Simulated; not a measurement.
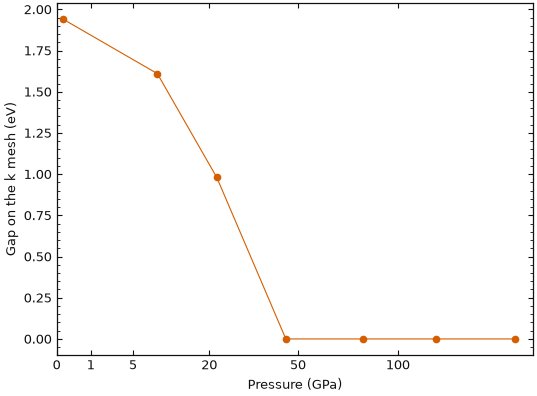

Smallest gap on the k mesh (the pressure axis goes as the square root).

System: rocksalt BaS, space group Fm-3m (No. 225), 2 atoms in the primitive cell; at the first point, cubic a = 6.270 Å, relaxed at zero pressure beforehand. The cell is squeezed uniformly and kept in this structure, whether or not it stays the stable one. Computed with an electronic-structure code: LDA, all-electron LAPW, no spin polarisation, no spin-orbit coupling, 11×11×11 k mesh.

**How does the gap change along the series?**

The gap falls from 1.94 eV at 0 GPa to 0.98 eV at 22 GPa and closes on the mesh between 22 GPa and 45 GPa.

| pressure | gap (eV) | V/V0 |
| --- | --- | --- |
| 0 GPa | 1.94 | 1.00 |
| 9 GPa | 1.61 | 0.88 |
| 22 GPa | 0.98 | 0.78 |
| 45 GPa | none | 0.68 |
| 81 GPa | none | 0.58 |
| 123 GPa | none | 0.50 |
| 181 GPa | none | 0.43 |

Spin-orbit coupling is left out, which matters for Ba. LDA, GGA and most meta-GGA functionals understate gaps. A mesh with an odd division misses points of the zone boundary, where band edges can lie.

Time and hardware: 7 timed runs behind this (inputs of 2 atoms) took 9.1 to 16 s of wall time each (median 11 s), on one thread of Arm Neoverse V2. Launch command: `dft run input.yaml --threads 1 --pin off --max-ram 2048MiB --backend cpu --events-out ev --progress --plain --runs-dir out`. The hosts were shared, and the program was a development build.
